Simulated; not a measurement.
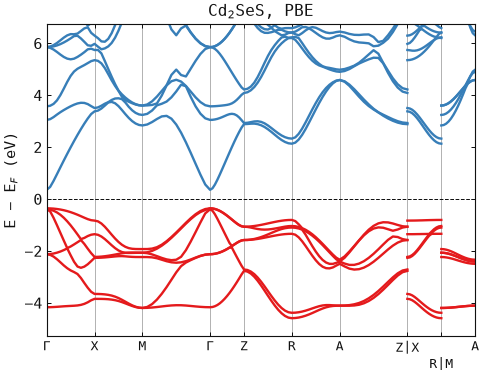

Band structure of Cd₂SeS, space group P-4m2 (No. 115), 4 atoms in the cell. Computed with an electronic-structure code: DFT PBE, scalar-relativistic, plane waves, PAW, no spin polarisation, 6×6×6 k mesh, 420 eV cutoff, Gaussian smearing of 0.02 eV. Energies are counted from the Fermi level.

The material is gapped. The gap along this path is 0.71 eV and direct: both edges lie at Γ. Two bands meet at the valence-band top at Γ: it is doubly degenerate (spin aside). The next level lies only 0.04 eV lower. The top valence band spans 2.0 eV and the lowest conduction band 4.2 eV. The direct gaps are 4.21 eV at X, 0.71 eV at Γ and 3.95 eV at Z.

The structure is an invented one, so it need not be a known or stable phase.

The PBE single point behind this (4 atoms in its input) took 54 s of wall time on one thread of Intel Xeon 6975P-C (Granite Rapids), with a peak memory of 0.61 GiB. The host was shared with other jobs. The program was a development build.
